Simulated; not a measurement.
## Single-point calculation, with input and output: In$_{5}$GaAs$_{6}$

The run: single-point calculation of In$_{5}$GaAs$_{6}$ (P-4m2, 12 atoms in the cell). Method and program: DFT PBE, scalar-relativistic, plane waves, PAW, no spin polarisation.

The structure was made by a generator, so it may or may not be a known phase. Figures and captions count atoms from 1; the log counts them from 0 in places.

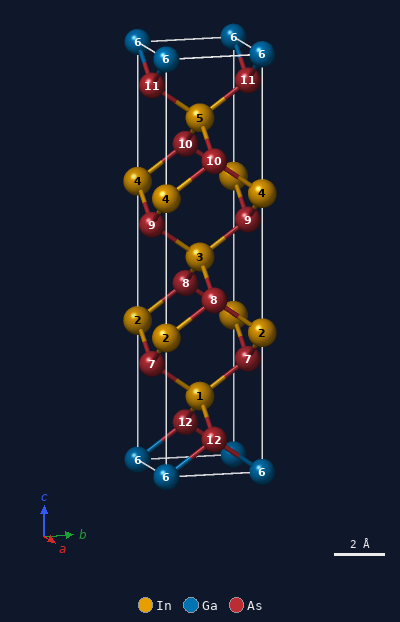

*The structure as given in the input (ball-and-stick view of the cell of the calculation, seen slightly off an axis; atoms are numbered from 1 in the order of the input). An atom can appear more than once, as a periodic image.*

Input
```yaml
crystal:
  lattice:
    - [4.08546812, 0.0, 0.0]
    - [0.0, 4.08546812, 0.0]
    - [0.0, 0.0, 17.33317328]
  atoms:
    - { symbol: In, position: [0.5, 0.5, 0.16666667] }
    - { symbol: In, position: [0.0, 0.0, 0.33333333] }
    - { symbol: In, position: [0.5, 0.5, 0.5] }
    - { symbol: In, position: [0.0, 0.0, 0.66666667] }
    - { symbol: In, position: [0.5, 0.5, 0.83333333] }
    - { symbol: Ga, position: [0.0, 0.0, 0.0] }
    - { symbol: As, position: [0.5, 0.0, 0.25] }
    - { symbol: As, position: [0.0, 0.5, 0.41666667] }
    - { symbol: As, position: [0.5, 0.0, 0.58333333] }
    - { symbol: As, position: [0.0, 0.5, 0.75] }
    - { symbol: As, position: [0.5, 0.0, 0.91666667] }
    - { symbol: As, position: [0.0, 0.5, 0.08333333] }
basis:
  ecutwfc: 420
kpoints:
  mp_grid: { grid: [4, 4, 1] }
hamiltonian:
  xc: pbe
scf:
  occupations: { method: gaussian, width: 0.1 }
  lower_state_search: "off"
output:
  forces: true
  stress: true
  eigenvalues: true
```

Run on 1 thread of Intel Xeon @ 2.50GHz (Skylake/Cascade Lake), 189 GiB of memory available, shared host.

Launch command:
```bash
dft run input.yaml --threads 1 --pin off --max-ram 2560MiB --backend cpu --events-out ev --progress --plain --runs-dir out
```

What the program printed
```
Engine: dft, x86_64-unknown-linux-gnu
Pseudopotentials: kind: paw
Pseudopotential: In, paw, valence charge 13, recommended cutoff 420 eV (normal), In.paw
Pseudopotential: Ga, paw, valence charge 13, recommended cutoff 420 eV (normal), Ga.paw
Pseudopotential: As, paw, valence charge 15, recommended cutoff 420 eV (normal), As.paw
Functional definition: PBE
  parameter kappa = 0.804
  parameter beta = 0.06672455060314922
  exchange = pbe_x(kappa = kappa, mu = beta*pi^2/3)
  correlation = pbe_c(beta = beta)
Crystal: 12 atoms, lattice volume = 289.309 Å³
Basis set: ecut = 420 eV, 5673 PW (Γ), exchange–correlation on 60×60×240 points (8 copies of the dense FFT grid, shifted against one another)
Bands: 101, of which v1, the nominal top of the filled ones, is band 84 counted from 1 (83 counted from 0)
Symmetry: 8 space group operations
Space group: P-4m2 (ITA 115), of the structure as read, at distance tolerance 6.6e-5 Å
k-points: 6 of 16
Non-local potential: In, projectors of the file, l = 0: 2, l = 1: 2, l = 2: 2, l = 3: 2
Non-local potential: Ga, projectors of the file, l = 0: 2, l = 1: 2, l = 2: 3, l = 3: 1
Non-local potential: As, projectors of the file, l = 0: 2, l = 1: 2, l = 2: 3, l = 3: 1
PAW form: soft (Blöchl's): semilocal exchange-correlation on the pseudo side does not see the compensation charge
PAW one-centre angular grid: In, 590 points (default); XC on 64 Gauss nodes
PAW one-centre angular grid: Ga, 590 points (default); XC on 64 Gauss nodes
PAW one-centre angular grid: As, 590 points (default); XC on 64 Gauss nodes
Initial density: superposition of atomic densities (neutral atoms: chi_scale 0, normalization atom), corrected by the library's trained network
Initial wavefunctions: pseudopotential atomic-orbital guess
Functional: x = pbe(κ = 0.804, μ = 0.2195149727645171), c = pbe(β = 0.06672455060314922)
SCF iter   1: F=—  HF=-60909.604832 eV  |F-HF|=—  |Δ(HF+E_count)|=         —  Δρ=1.44e-3  dr2=8.17e-3  ethr=1.77e-3  ⟨swp⟩=6.0  Hψ=2399  notcnv=0  defer=2
preconditioner: auto → Resta (q_TF=auto, 2.492 Å⁻¹)  ε∞=3.5  [insulator: Δε(μ)=0.391 eV  Ē_g=14.453 eV  σ=0.100 eV  W_gap=0.99  n_scr=84 (ndim 8)  ℏωp=22.7 eV  f_vac=0.069  D(μ)=0.05/eV (n_scr^D=0)  ε∞_Penn≈3.5]
SCF iter   2: F=—  HF=-60909.601098 eV  |F-HF|=—  |Δ(HF+E_count)|=   3.73e-3  Δρ=6.88e-4  dr2=1.80e-3  ethr=4.86e-6  ⟨swp⟩=2.0  Hψ=777  notcnv=0  defer=2
SCF iter   3: F=—  HF=-60909.600906 eV  |F-HF|=—  |Δ(HF+E_count)|=   1.92e-4  Δρ=1.71e-4  dr2=1.19e-4  ethr=1.07e-6  ⟨swp⟩=2.0  Hψ=683  notcnv=0
automatic band count: iteration 3 solves 97 bands in place of 101: the levels show a gap, and the empty bands left out lie too high to hold charge; the band table lists the bands solved (type scf.n_extra_bands for more)
SCF iter   4: F=—  HF=-60909.600923 eV  |F-HF|=—  |Δ(HF+E_count)|=   1.66e-5  Δρ=7.90e-5  dr2=4.97e-5  ethr=7.11e-8  ⟨swp⟩=2.0  Hψ=1044  notcnv=0
SCF iter   5: F=—  HF=-60909.601049 eV  |F-HF|=—  |Δ(HF+E_count)|=   1.26e-4  Δρ=2.95e-5  dr2=3.70e-6  ethr=2.96e-8  ⟨swp⟩=2.0  Hψ=1044  notcnv=0
SCF iter   6: F=—  HF=-60909.601053 eV  |F-HF|=—  |Δ(HF+E_count)|=   4.32e-6  Δρ=1.31e-5  dr2=2.23e-6  ethr=2.20e-9  ⟨swp⟩=2.0  Hψ=1044  notcnv=0
SCF iter   7: F=-60909.601053 eV  HF=-60909.601053 eV  |F-HF|=1.31e-7  |Δ(HF+E_count)|=   2.75e-8  Δρ=4.69e-6  dr2=7.40e-8  ethr=5.95e-11  ⟨swp⟩=7.3  Hψ=2767  notcnv=0
SCF 1 converged in 7 iterations: F = -60909.601053 eV  dr2 = 7.40e-8
  greatest PAW one-centre occupation: 0.999 electrons in one spin orbital (limit 2), on the As atom at site 9 (counted from 0), in its partial waves of l = 2
SCF converged after 7 iterations
Free energy (F): -60909.601053 eV
Harris-Foulkes:  -60909.601053 eV  (|F-HF|=1.31e-7)
Internal energy: -60909.600834 eV  (E = F + TS)
E sigma→0 (E₀):  -60909.600944 eV
Entropy (-TS):   -0.000219 eV (-0.018 meV/atom)
Fermi energy:    9.645933 eV
--- Per-component energies (eV) ---
  E_band       = -1656.649418
  E_kinetic    = 1977.386794
  E_local      = -19455.675370  (includes V_loc(G=0)·N_el)
  E_nonlocal   = -1760.622140
  E_hartree    = 9584.945585
  E_xc         = -1631.190449
  E_vxc        = -1044.332115  (∫ρ·V_xc dr)
  E_paw        = -33779.663347  (= ΣΔE_a)
  E_vpaw       = -543.305087  (= ΣTr[D̂ρ^β])
  E_aug_tail   = 0.000049  (compensation charges beyond the density's cutoff)
  E_ewald      = -15844.781957
  E_smearing   = -0.000219  (= −TS)
  E_closure    = -0.000000  (closes the sum)
  Σ components = -60909.601053   (vs F -60909.601053, Δ=0.00e0)
--- Forces (eV/Å), atoms counted from 1 ---
  atom   1  In    -0.00000000     0.00000000    -0.10564210
  atom   2  In    -0.00000000     0.00000000     0.00012592
  atom   3  In    -0.00000000     0.00000000     0.00000000
  atom   4  In    -0.00000000     0.00000000    -0.00012592
  atom   5  In    -0.00000000     0.00000000     0.10564210
  atom   6  Ga     0.00000000     0.00000000     0.00000000
  atom   7  As    -0.00000000     0.00000000     0.00057343
  atom   8  As     0.00000000     0.00000000    -0.00036849
  atom   9  As     0.00000000     0.00000000     0.00036849
  atom  10  As     0.00000000     0.00000000    -0.00057343
  atom  11  As     0.00000000     0.00000000     1.61322015
  atom  12  As    -0.00000000     0.00000000    -1.61322015
  max |Σ_I F_I| component: 1.85e-23 eV/Å
--- Stress (GPa, compression-positive) ---
       13.664405       0.000000       0.000000
        0.000000      13.664405       0.000000
        0.000000       0.000000      12.699651
  P = ⅓ Tr σ = 13.3428 GPa (133.428 kbar)
--- Band table (eV; the first three rows and the last of 6) ---
  k-point 0: bands = ["-25.7271", "-25.7271", "-25.7269", "-25.7269", "-25.7266", "-25.7266", "-25.7263", "-25.7263", "-25.7200", "-25.7198", "-25.7195", "-25.7192", "-25.7174", "-25.7174", "-25.7173", "-25.7172", "-25.7154", "-25.7154", "-25.7127", "-25.7127", "-25.7087", "-25.7087", "-25.7059", "-25.7057", "-25.7054", "-25.7052", "-25.7051", "-25.7050", "-25.6950", "-25.6947", "-5.5868", "-5.5336", "-5.5080", "-5.4244", "-5.4121", "-5.4121", "-5.3919", "-5.3754", "-5.3515", "-5.3237", "-5.3049", "-5.3049", "-5.2728", "-5.2728", "-5.2313", "-5.2313", "-5.1995", "-5.1995", "-5.1872", "-5.1844", "-5.1844", "-5.1653", "-5.1416", "-5.1177", "-5.1165", "-5.1150", "-5.1032", "-5.0917", "-5.0707", "-5.0702", "-3.3430", "-2.9196", "-2.7921", "-1.7082", "-1.6561", "-0.7484", "2.9298", "4.2920", "4.4003", "6.6588", "6.6588", "6.8363", "6.9319", "7.1149", "7.1149", "7.1805", "7.1805", "8.3780", "8.3780", "8.4486", "8.4486", "9.4264", "9.4362", "9.4362", "9.8337", "10.7651", "11.0480", "11.0971", "11.3795", "11.9282", "12.1209", "12.1669", "12.2074", "12.3273", "12.3552", "13.3115", "13.3115"]
  k-point 1: bands = ["-25.7272", "-25.7270", "-25.7270", "-25.7268", "-25.7268", "-25.7267", "-25.7266", "-25.7264", "-25.7196", "-25.7194", "-25.7192", "-25.7190", "-25.7172", "-25.7172", "-25.7171", "-25.7170", "-25.7156", "-25.7153", "-25.7129", "-25.7127", "-25.7086", "-25.7083", "-25.7059", "-25.7057", "-25.7055", "-25.7053", "-25.7050", "-25.7047", "-25.6951", "-25.6948", "-5.5624", "-5.5244", "-5.5033", "-5.4535", "-5.4465", "-5.4180", "-5.4103", "-5.3754", "-5.3568", "-5.3298", "-5.3057", "-5.2896", "-5.2788", "-5.2673", "-5.2562", "-5.2383", "-5.2324", "-5.2222", "-5.2099", "-5.1987", "-5.1548", "-5.1399", "-5.1269", "-5.1193", "-5.1065", "-5.1064", "-5.1036", "-5.1006", "-5.0831", "-5.0801", "-2.8199", "-2.4470", "-2.3473", "-1.4409", "-1.3917", "-0.7582", "3.0913", "3.5673", "3.6626", "4.9455", "5.0460", "5.5259", "6.4298", "6.6269", "6.6795", "7.1002", "7.4808", "7.5314", "8.0755", "8.4553", "8.5223", "8.5859", "8.6119", "9.1451", "10.8642", "11.1987", "11.4543", "11.6674", "11.8467", "11.9326", "13.4745", "13.7511", "13.7791", "13.9181", "13.9546", "13.9742", "14.0301"]
  k-point 2: bands = ["-25.7273", "-25.7271", "-25.7271", "-25.7271", "-25.7269", "-25.7267", "-25.7267", "-25.7266", "-25.7191", "-25.7190", "-25.7190", "-25.7190", "-25.7170", "-25.7169", "-25.7168", "-25.7168", "-25.7158", "-25.7153", "-25.7130", "-25.7128", "-25.7085", "-25.7079", "-25.7057", "-25.7057", "-25.7057", "-25.7057", "-25.7048", "-25.7043", "-25.6951", "-25.6950", "-5.5235", "-5.5232", "-5.5130", "-5.5037", "-5.4901", "-5.4805", "-5.4086", "-5.3771", "-5.3619", "-5.3312", "-5.2925", "-5.2619", "-5.2616", "-5.2613", "-5.2611", "-5.2527", "-5.2488", "-5.2395", "-5.2274", "-5.2137", "-5.1193", "-5.1189", "-5.1178", "-5.1164", "-5.1134", "-5.1081", "-5.0949", "-5.0920", "-5.0890", "-5.0860", "-1.5985", "-1.5829", "-1.5045", "-1.4908", "-1.4883", "-1.4092", "3.0535", "3.1213", "3.1231", "3.2281", "3.9639", "4.0457", "6.0261", "6.0994", "7.5751", "7.6099", "7.6518", "7.6805", "8.1408", "8.1837", "8.1968", "8.2216", "8.2269", "8.3110", "10.8162", "11.2618", "11.2946", "11.3543", "12.2008", "12.3921", "13.8488", "13.9577", "13.9774", "14.0347", "14.0931", "14.3622", "14.3769"]
  k-point 5: bands = ["-25.7280", "-25.7279", "-25.7276", "-25.7274", "-25.7270", "-25.7269", "-25.7265", "-25.7264", "-25.7183", "-25.7183", "-25.7183", "-25.7183", "-25.7166", "-25.7166", "-25.7165", "-25.7165", "-25.7162", "-25.7153", "-25.7136", "-25.7125", "-25.7077", "-25.7077", "-25.7060", "-25.7060", "-25.7059", "-25.7059", "-25.7039", "-25.7039", "-25.6953", "-25.6953", "-5.5956", "-5.5956", "-5.5725", "-5.5725", "-5.5225", "-5.5225", "-5.3815", "-5.3699", "-5.3657", "-5.3013", "-5.3013", "-5.2150", "-5.2150", "-5.1966", "-5.1953", "-5.1862", "-5.1854", "-5.1854", "-5.1842", "-5.1731", "-5.1643", "-5.1495", "-5.1447", "-5.1437", "-5.1321", "-5.1039", "-5.0989", "-5.0902", "-5.0765", "-5.0750", "-0.7510", "-0.7510", "-0.6888", "-0.6888", "-0.6823", "-0.6823", "2.7910", "2.9876", "3.0229", "3.0977", "3.1132", "3.1471", "6.0422", "6.0703", "6.0703", "6.0710", "6.1004", "6.1176", "6.1691", "6.1691", "6.6540", "6.6657", "6.6657", "6.6873", "10.7669", "10.7669", "11.2322", "11.5203", "12.4754", "12.4754", "12.5522", "12.5522", "12.7653", "13.1126", "13.1792", "13.2310", "16.2144"]
```

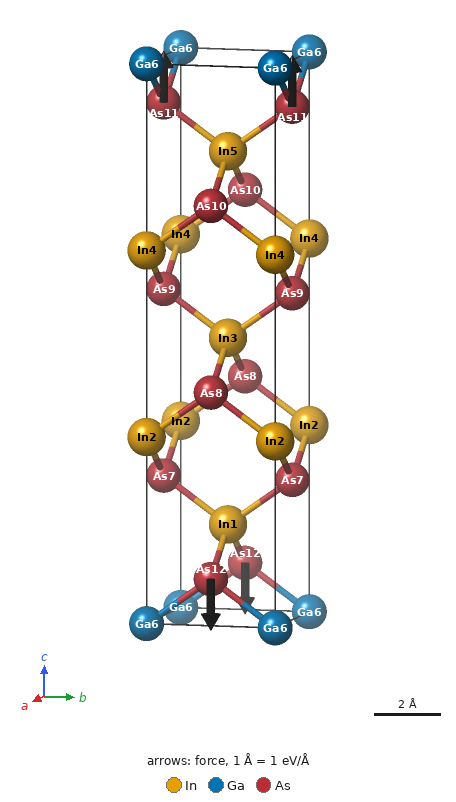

*Forces on the atoms as black arrows (ball-and-stick view of the cell of the calculation, seen slightly off an axis; atoms are numbered from 1 in the order of the input); the smallest are left out.*

The largest act on As11, As12 (1.61 eV/Å). The geometry is not a stationary point of this energy.

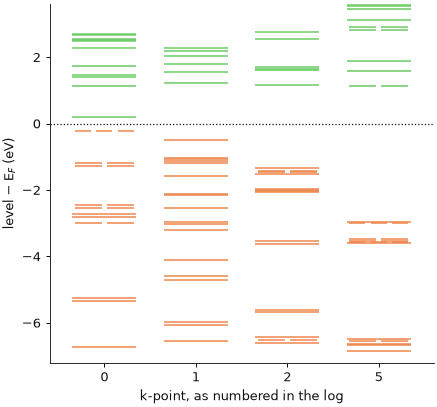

*Kohn–Sham levels near the Fermi level (dotted) at the few k-points that the log prints; levels within 0.02 eV of each other stand side by side.*

Among these points the highest filled and lowest empty levels are 0.40 eV apart, which is the gap on the mesh.

Results in brief

| quantity | value |
| --- | --- |
| outcome | converged |
| space group (tolerance 0.01 Å) | P-4m2 (115) |
| electrons treated | 168 |
| free energy | −60909.6011 eV |
| Fermi energy | 9.646 eV |
| gap on the k-point mesh | 0.40 eV |
| pressure | 13.34 GPa |
| largest force (length of the vector) | 1.613 eV/Å |
| wall time | 22 s |
| peak memory | 0.6 GiB |

Notes

The cell is under a pressure of 13.3 GPa at this level, so it is not at its volume of zero pressure.
